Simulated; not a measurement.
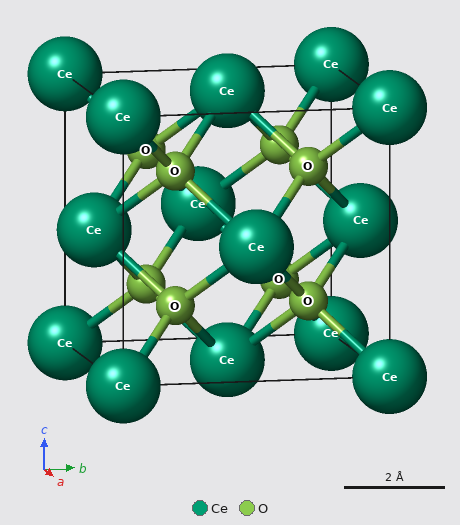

The starting point is crystalline CeO2 (built on the fluorite type). A ball-and-stick model of the conventional cell (4 times the calculation's cell), seen slightly off an axis. Lengths and directions refer to the drawn axes.

These are results of an electronic-structure code, DFT PBE, scalar-relativistic, plane waves, PAW, not measurements. Set-up: plane-wave cutoff 420 eV; k-point mesh 12 × 12 × 12; occupations gaussian; smearing width 0.05 eV; no spin polarisation.

The variant: The cell is strained by +2.0 % along b and none across it (volume +2.0 %), the atoms keeping their fractional coordinates. No relaxation follows.

### What is the effect?

It costs 5.5 meV per atom. The pressure goes from 0.0 to −3.3 GPa. The principal stresses (compression positive) are −6.4 GPa along b and −1.7 GPa across it. All forces vanish by symmetry. The gap on the k-mesh goes from 1.90 to 1.82 eV. Among the bonded contacts that change: Ce–O 2.366 → 2.382 Å. The space group (tolerance 0.01 Å) goes from Fm-3m (No. 225) to I4/mmm (No. 139).

Drawn alike, the variant:

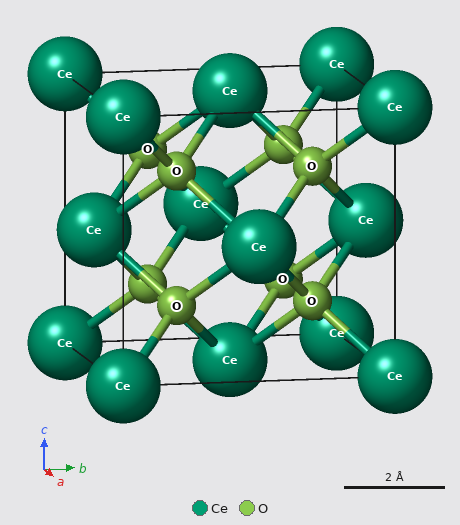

Limits of the set-up: 4f states are treated without a Hubbard U.

Of two timed runs behind this (PBE single point; inputs of 3 atoms), the shorter took 3.5 s of wall time and the longer 7.2 s, on 2 threads of Arm Neoverse N1. Launch command: `dft run input.yaml --threads 2 --pin off --max-ram 3072MiB --backend cpu --events-out ev --progress --plain --runs-dir out`. The hosts were shared, and the program was a development build.
